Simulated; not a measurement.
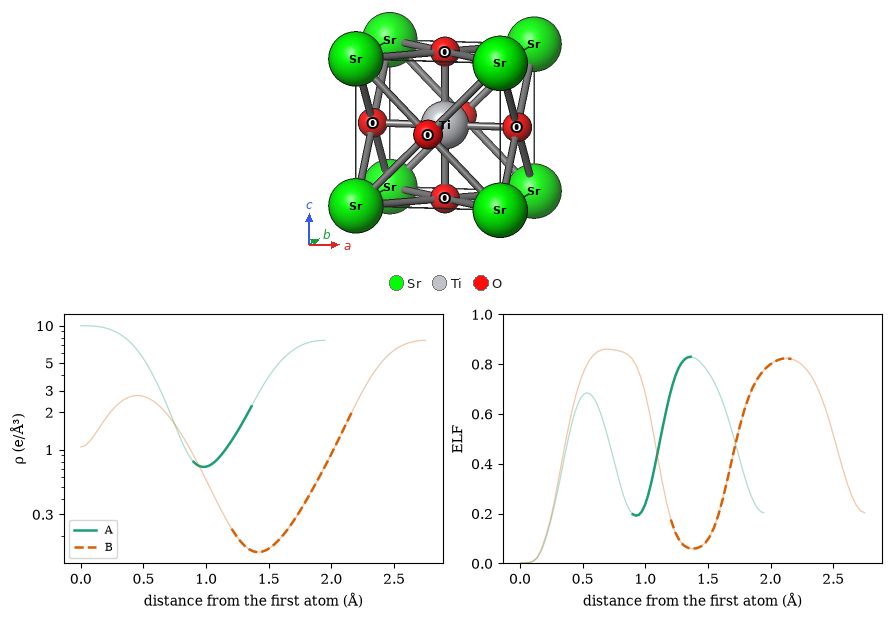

*SrTiO₃. Valence charge density (pseudo) and ELF along straight lines between neighbouring atoms. Thin, pale parts lie inside the atomic spheres. The structure is drawn too.*

Space group Pm-3m; started from the cubic perovskite prototype, which need not be the ambient phase; computed without spin polarisation.

These are results of an electronic-structure code, DFT, PBEsol, plane waves, PAW, not measurements.

In a PAW calculation such maps are meaningful between the atoms, not at the nuclei.

Question: Which curve belongs to which contact (Sr–O and Ti–O)? The first atom named is at distance zero.

Answer: Curve A: Ti–O (1.95 Å): ρ at the midpoint is about 0.73 e/Å³; the ELF peaks at about 0.85 in the valence shell of O, 0.6 Å from its nucleus, and is about 0.20 at the midpoint; no shared electron pair shows on this line. Curve B: Sr–O (2.75 Å): ρ is about 0.15 e/Å³ halfway; the ELF is about 0.05 at the midpoint; a largely ionic contact.

The PBEsol relaxation behind this (5 atoms in its input) took 6.6 s on 2 threads of AMD EPYC 7R13 (Zen 3), with a peak memory of 0.6 GiB. The host was shared, so the time is rough. The program was a development build.
